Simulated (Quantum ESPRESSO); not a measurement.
# Projected density-of-states run of GaP (part 1 of 2)

- system: GaP (4 atoms in the cell)
- method: Kohn-Sham DFT of a periodic cell, PBE with rVV10, SPMS 1.0 PBE, no spin polarisation (Quantum ESPRESSO 7.5)

The structure was made by swapping elements on the sites of another compound; it need not be a known phase.

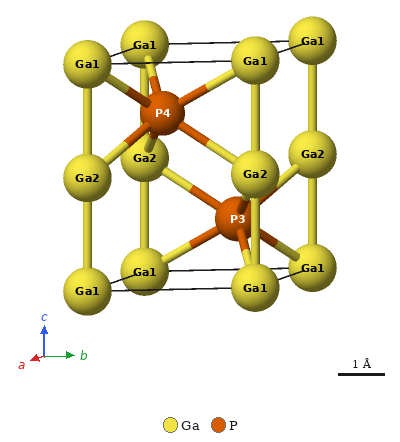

Fig. 1: The structure (ball-and-stick view of the cell of the calculation, seen slightly off an axis; atoms are numbered from 1 in the order of the input). An atom can appear more than once, as a periodic image. Near neighbours in the periodic cell (some may lie outside the picture): Ga has 2 Ga at 2.54 Å and 6 P at 2.52 Å; P has 6 Ga at 2.52 Å.

Summary:

```json
{"quantity": "outcome", "value": "converged"}
{"quantity": "space group (tolerance 0.01 Å)", "value": "P6₃/mmc (194)"}
{"quantity": "electrons treated", "value": "36"}
{"quantity": "free energy", "value": "−4389.8620 eV"}
{"quantity": "Fermi energy", "value": "12.007 eV"}
{"quantity": "gap on the k-point mesh", "value": "none (metallic)"}
{"quantity": "pressure", "value": "12.47 GPa"}
{"quantity": "largest force (length of the vector)", "value": "under 0.001 eV/Å"}
{"quantity": "hardware", "value": "1 thread of Intel Xeon (Sapphire Rapids), 16 GiB of memory available, shared host"}
{"quantity": "wall time", "value": "2.2 min"}
{"quantity": "peak memory", "value": "0.2 GiB"}
```

Notes:

Further notes kept with the run: rVV10 parameter b fitted to another functional. Points of doubt noted for this run: rvv10 parameter b fitted to another functional.

The input:
```
&CONTROL
  calculation = 'scf'
  prefix = 'pwscf'
  outdir = './tmp'
  pseudo_dir = './pseudo'
  tprnfor = .true.
  tstress = .true.
  disk_io = 'low'
/
&SYSTEM
  ibrav = 0
  nat = 4
  ntyp = 2
  ecutwfc = 70
  nbnd = 26
  input_dft = 'sla+pw+pbx+pbc+vv10'
  occupations = 'smearing'
  smearing = 'fd'
  degauss = 0.01469973
/
&ELECTRONS
  conv_thr = 8d-10
  electron_maxstep = 120
  mixing_beta = 0.5
/
ATOMIC_SPECIES
Ga    69.7230 31_Ga_13_1.9_2.4_pbe_n_v1.0.upf
P     30.9738 15_P_5_1.8_1.9_pbe_n_v1.0.upf
CELL_PARAMETERS angstrom
   3.7812351800    0.0000000000    0.0000000000
  -1.8906175900    3.2746457200    0.0000000000
   0.0000000000    0.0000000000    5.0708722500
ATOMIC_POSITIONS crystal
Ga     0.0000000000    0.0000000000    0.0000000000
Ga     0.0000000000    0.0000000000    0.5000000000
P      0.3333333300    0.6666666700    0.2500000000
P      0.6666666700    0.3333333300    0.7500000000
K_POINTS automatic
8 8 5 0 0 0
```

File pp_density.in:
```
&INPUTPP
  prefix = 'pwscf'
  outdir = './tmp'
  filplot = 'density.dat'
  plot_num = 0
/
&PLOT
  nfile = 1
  filepp(1) = 'density.dat'
  iflag = 3
  output_format = 6
  fileout = 'density.cube'
/
```

File pp_potential.in:
```
&INPUTPP
  prefix = 'pwscf'
  outdir = './tmp'
  filplot = 'potential.dat'
  plot_num = 11
/
&PLOT
  nfile = 1
  filepp(1) = 'potential.dat'
  iflag = 3
  output_format = 6
  fileout = 'potential.cube'
/
```

File pp_elf.in:
```
&INPUTPP
  prefix = 'pwscf'
  outdir = './tmp'
  filplot = 'elf.dat'
  plot_num = 8
/
&PLOT
  nfile = 1
  filepp(1) = 'elf.dat'
  iflag = 3
  output_format = 6
  fileout = 'elf.cube'
/
```

File nscf.in:
```
&CONTROL
  calculation = 'nscf'
  prefix = 'pwscf'
  outdir = './tmp'
  pseudo_dir = './pseudo'
  disk_io = 'low'
/
&SYSTEM
  ibrav = 0
  nat = 4
  ntyp = 2
  ecutwfc = 70
  nbnd = 26
  input_dft = 'sla+pw+pbx+pbc+vv10'
  occupations = 'tetrahedra_opt'
/
&ELECTRONS
  conv_thr = 1d-08
  electron_maxstep = 120
  mixing_beta = 0.5
/
ATOMIC_SPECIES
Ga    69.7230 31_Ga_13_1.9_2.4_pbe_n_v1.0.upf
P     30.9738 15_P_5_1.8_1.9_pbe_n_v1.0.upf
CELL_PARAMETERS angstrom
   3.7812351800    0.0000000000    0.0000000000
  -1.8906175900    3.2746457200    0.0000000000
   0.0000000000    0.0000000000    5.0708722500
ATOMIC_POSITIONS crystal
Ga     0.0000000000    0.0000000000    0.0000000000
Ga     0.0000000000    0.0000000000    0.5000000000
P      0.3333333300    0.6666666700    0.2500000000
P      0.6666666700    0.3333333300    0.7500000000
K_POINTS automatic
12 12 8 0 0 0
```

File projwfc.in:
```
&PROJWFC
  prefix = 'pwscf'
  outdir = './tmp'
  filpdos = 'p'
  Emin = -3
  Emax = 22
  DeltaE = 0.05
/
```

Run as:
```bash
OMP_NUM_THREADS=1 pw.x -in pw.in > pw.out
OMP_NUM_THREADS=1 pp.x -in pp_density.in > pp_density.out
OMP_NUM_THREADS=1 pp.x -in pp_potential.in > pp_potential.out
OMP_NUM_THREADS=1 pp.x -in pp_elf.in > pp_elf.out
OMP_NUM_THREADS=1 pw.x -in nscf.in > nscf.out
OMP_NUM_THREADS=1 projwfc.x -in projwfc.in > projwfc.out
```

Output:
```
This program is part of the open-source Quantum ESPRESSO suite
     for quantum simulation of materials; please cite
         "P. Giannozzi et al., J. Phys.:Condens. Matter 21 395502 (2009);
         "P. Giannozzi et al., J. Phys.:Condens. Matter 29 465901 (2017);
         "P. Giannozzi et al., J. Chem. Phys. 152 154105 (2020);
          URL
     in publications or presentations arising from this work. More details at

     IMPORTANT: XC functional enforced from input :
     Exchange-correlation= SLA+PW+PBX+PBC+VV10
                           (   1   4   3   4  26   0   0)
     Any further DFT definition will be discarded
     Please, verify this is what you really want

     Message from routine setup:
     using ibrav=0 with symmetry is DISCOURAGED, use correct ibrav instead

     G-vector sticks info
     --------------------
     sticks:   dense  smooth     PW     G-vecs:    dense   smooth      PW
     Sum         979     979    283                33549    33549    5181

     Using Slab Decomposition

     bravais-lattice index     =            0
     lattice parameter (alat)  =       7.1455  a.u.
     unit-cell volume          =     423.7184 (a.u.)^3
     number of atoms/cell      =            4
     number of atomic types    =            2
     number of electrons       =        36.00
     number of Kohn-Sham states=           26
     kinetic-energy cutoff     =      70.0000  Ry
     charge density cutoff     =     280.0000  Ry
     scf convergence threshold =      8.0E-10
     mixing beta               =       0.5000
     number of iterations used =            8  plain     mixing
     Exchange-correlation= SLA+PW+PBX+PBC+VV10
                           (   1   4   3   4  26   0   0)

     celldm(1)=   7.145499  celldm(2)=   0.000000  celldm(3)=   0.000000
     celldm(4)=   0.000000  celldm(5)=   0.000000  celldm(6)=   0.000000

     crystal axes: (cart. coord. in units of alat)
               a(1) = (   1.000000   0.000000   0.000000 )
               a(2) = (  -0.500000   0.866025   0.000000 )
               a(3) = (   0.000000   0.000000   1.341062 )

     reciprocal axes: (cart. coord. in units 2 pi/alat)
               b(1) = (  1.000000  0.577350 -0.000000 )
               b(2) = (  0.000000  1.154701  0.000000 )
               b(3) = (  0.000000 -0.000000  0.745677 )

     PseudoPot. # 1 for Ga read from file:
     31_Ga_13_1.9_2.4_pbe_n_v1.0.upf
     Pseudo is Norm-conserving + core correction, Zval = 13.0
     Generated using ONCVPSP code by D. R. Hamann
     Using radial grid of 1902 points,  6 beta functions with:
                l(1) =   0
                l(2) =   0
                l(3) =   1
                l(4) =   1
                l(5) =   2
                l(6) =   2

     PseudoPot. # 2 for P  read from file:
     15_P_5_1.8_1.9_pbe_n_v1.0.upf
     Pseudo is Norm-conserving + core correction, Zval =  5.0
     Generated using ONCVPSP code by D. R. Hamann
     Using radial grid of 1300 points,  6 beta functions with:
                l(1) =   0
                l(2) =   0
                l(3) =   1
                l(4) =   1
                l(5) =   2
                l(6) =   2

     atomic species   valence    mass     pseudopotential
     Ga               13.00    69.72300     Ga( 1.00)
     P                 5.00    30.97380     P ( 1.00)

     24 Sym. Ops., with inversion, found (12 have fractional translation)

   Cartesian axes

     site n.     atom                  positions (alat units)
         1        Ga     tau(   1) = (   0.0000000   0.0000000   0.0000000  )
         2        Ga     tau(   2) = (   0.0000000   0.0000000   0.6705312  )
         3        P      tau(   3) = (  -0.0000000   0.5773503   0.3352656  )
         4        P      tau(   4) = (   0.5000000   0.2886751   1.0057968  )

     number of k points=    30  Fermi-Dirac smearing, width (Ry)=  0.0147
                       cart. coord. in units 2pi/alat
        k(    1) = (   0.0000000   0.0000000   0.0000000), wk =   0.0062500
        k(    2) = (   0.0000000   0.0000000   0.1491355), wk =   0.0125000
        k(    3) = (   0.0000000   0.0000000   0.2982710), wk =   0.0125000
        k(    4) = (   0.0000000   0.1443376   0.0000000), wk =   0.0375000
        k(    5) = (   0.0000000   0.1443376   0.1491355), wk =   0.0750000
        k(    6) = (   0.0000000   0.1443376   0.2982710), wk =   0.0750000
        k(    7) = (   0.0000000   0.2886751   0.0000000), wk =   0.0375000
        k(    8) = (   0.0000000   0.2886751   0.1491355), wk =   0.0750000
        k(    9) = (   0.0000000   0.2886751   0.2982710), wk =   0.0750000
        k(   10) = (   0.0000000   0.4330127   0.0000000), wk =   0.0375000
        k(   11) = (   0.0000000   0.4330127   0.1491355), wk =   0.0750000
        k(   12) = (   0.0000000   0.4330127   0.2982710), wk =   0.0750000
        k(   13) = (   0.0000000  -0.5773503   0.0000000), wk =   0.0187500
        k(   14) = (   0.0000000  -0.5773503   0.1491355), wk =   0.0375000
        k(   15) = (   0.0000000  -0.5773503   0.2982710), wk =   0.0375000
        k(   16) = (   0.1250000   0.2165064   0.0000000), wk =   0.0375000
        k(   17) = (   0.1250000   0.2165064   0.1491355), wk =   0.0750000
        k(   18) = (   0.1250000   0.2165064   0.2982710), wk =   0.0750000
        k(   19) = (   0.1250000   0.3608439   0.0000000), wk =   0.0750000
        k(   20) = (   0.1250000   0.3608439   0.1491355), wk =   0.1500000
        k(   21) = (   0.1250000   0.3608439   0.2982710), wk =   0.1500000
        k(   22) = (   0.1250000   0.5051815   0.0000000), wk =   0.0750000
        k(   23) = (   0.1250000   0.5051815   0.1491355), wk =   0.1500000
        k(   24) = (   0.1250000   0.5051815   0.2982710), wk =   0.1500000
        k(   25) = (   0.2500000   0.4330127   0.0000000), wk =   0.0375000
        k(   26) = (   0.2500000   0.4330127   0.1491355), wk =   0.0750000
        k(   27) = (   0.2500000   0.4330127   0.2982710), wk =   0.0750000
        k(   28) = (   0.2500000   0.5773503   0.0000000), wk =   0.0375000
        k(   29) = (   0.2500000   0.5773503   0.1491355), wk =   0.0750000
        k(   30) = (   0.2500000   0.5773503   0.2982710), wk =   0.0750000

     Dense  grid:    33549 G-vectors     FFT dimensions: (  40,  40,  54)

     Initial potential from superposition of free atoms

     starting charge      35.9944, renormalised to      36.0000

Carrying out rVV10 run using the following parameters:
Nqs =      20    Nr_points =    1024   r_max =   100.000
b_value =  6.30000    beta =  0.00901
     q_mesh =  0.00010000  0.00030000  0.00058939  0.00100810
               0.00161396  0.00249058  0.00375900  0.00559430
               0.00824984  0.01209221  0.01765183  0.02569619
               0.03733578  0.05417739  0.07854596  0.11380545
               0.16482331  0.23864234  0.34545298  0.50000000

Gradients computed in Reciprocal space

     Starting wfcs are   26 randomized atomic wfcs

     Self-consistent Calculation

     iteration #  1     ecut=    70.00 Ry     beta= 0.50
     Davidson diagonalization with overlap
     ethr =  1.00E-02,  avg # of iterations =  6.6

     Threshold (ethr) on eigenvalues was too large:
     Diagonalizing with lowered threshold

     Davidson diagonalization with overlap
     ethr =  2.29E-04,  avg # of iterations =  4.1

     total energy              =    -322.63188581 Ry
     estimated scf accuracy    <       0.08277516 Ry

     iteration #  2     ecut=    70.00 Ry     beta= 0.50
     Davidson diagonalization with overlap
     ethr =  2.30E-04,  avg # of iterations =  2.2

     total energy              =    -322.64823693 Ry
     estimated scf accuracy    <       0.00854012 Ry

     iteration #  3     ecut=    70.00 Ry     beta= 0.50
     Davidson diagonalization with overlap
     ethr =  2.37E-05,  avg # of iterations =  3.3

     total energy              =    -322.64884810 Ry
     estimated scf accuracy    <       0.00158901 Ry

     iteration #  4     ecut=    70.00 Ry     beta= 0.50
     Davidson diagonalization with overlap
     ethr =  4.41E-06,  avg # of iterations =  4.2

     total energy              =    -322.64889549 Ry
     estimated scf accuracy    <       0.00004184 Ry

     iteration #  5     ecut=    70.00 Ry     beta= 0.50
     Davidson diagonalization with overlap
     ethr =  1.16E-07,  avg # of iterations =  2.9

     total energy              =    -322.64890455 Ry
     estimated scf accuracy    <       0.00000256 Ry

     iteration #  6     ecut=    70.00 Ry     beta= 0.50
     Davidson diagonalization with overlap
     ethr =  7.11E-09,  avg # of iterations =  2.5

     total energy              =    -322.64890494 Ry
     estimated scf accuracy    <       0.00000020 Ry

     iteration #  7     ecut=    70.00 Ry     beta= 0.50
     Davidson diagonalization with overlap
     ethr =  5.52E-10,  avg # of iterations =  2.8

     total energy              =    -322.64890502 Ry
     estimated scf accuracy    <       0.00000006 Ry

     iteration #  8     ecut=    70.00 Ry     beta= 0.50
     Davidson diagonalization with overlap
     ethr =  1.68E-10,  avg # of iterations =  1.4

     total energy              =    -322.64890501 Ry
     estimated scf accuracy    <       0.00000001 Ry

     iteration #  9     ecut=    70.00 Ry     beta= 0.50
     Davidson diagonalization with overlap
     ethr =  3.00E-11,  avg # of iterations =  2.0

     End of self-consistent calculation

          k = 0.0000 0.0000 0.0000 (  4225 PWs)   bands (ev):

    -3.8283  -3.5797  -3.5797  -3.3641  -3.3641  -3.2991  -3.2991  -3.1975
    -3.1975  -3.1556  -2.5807   1.4626   4.4573   9.8438   9.8438  10.6084
    10.6084  11.3736  12.4319  13.2843  15.9951  15.9951  17.0767  17.0767
    18.5824  18.7699

          k = 0.0000 0.0000 0.1491 (  4189 PWs)   bands (ev):

    -3.7546  -3.5471  -3.5471  -3.3557  -3.3557  -3.3109  -3.3109  -3.2303
    -3.2303  -3.2148  -2.3798   0.5706   5.6327   9.9928   9.9928  10.6323
    10.6323  11.0851  12.5055  12.9108  15.4576  15.4576  15.9231  15.9231
    17.6524  20.1693

          k = 0.0000 0.0000 0.2983 (  4250 PWs)   bands (ev):

    -3.5758  -3.4613  -3.4613  -3.3722  -3.3615  -3.3615  -3.3327  -3.3327
    -3.2944  -3.2944  -1.7636  -0.7398   7.7243   9.7755  10.3372  10.3372
    10.5981  10.5981  12.6097  12.6331  14.8214  14.8214  14.9172  14.9172
    17.3388  18.2728

          k = 0.0000 0.1443 0.0000 (  4191 PWs)   bands (ev):

    -3.8265  -3.6049  -3.5814  -3.3695  -3.3551  -3.3020  -3.2933  -3.1989
    -3.1977  -3.1458  -2.3800   1.6257   4.6500   7.8303   9.0618   9.6664
    11.2580  12.9343  12.9446  13.7655  15.2445  15.5640  16.2508  16.3463
    17.4515  19.2919

          k = 0.0000 0.1443 0.1491 (  4206 PWs)   bands (ev):

    -3.7532  -3.5721  -3.5486  -3.3606  -3.3473  -3.3173  -3.3051  -3.2351
    -3.2303  -3.2057  -2.1732   0.7580   5.7475   8.0093   9.2540   9.5677
    11.0643  12.0784  12.9402  13.7070  14.7803  15.3595  15.9847  16.6682
    18.1760  19.2112

          k = 0.0000 0.1443 0.2983 (  4229 PWs)   bands (ev):

    -3.5729  -3.4852  -3.4620  -3.3805  -3.3650  -3.3597  -3.3355  -3.3250
    -3.2969  -3.2906  -1.5529  -0.5351   7.5022   8.3338   9.4406   9.7845
    10.4915  10.5935  12.9301  13.3556  14.9089  15.1972  15.5251  15.8023
    18.6387  18.7321

          k = 0.0000 0.2887 0.0000 (  4192 PWs)   bands (ev):
```
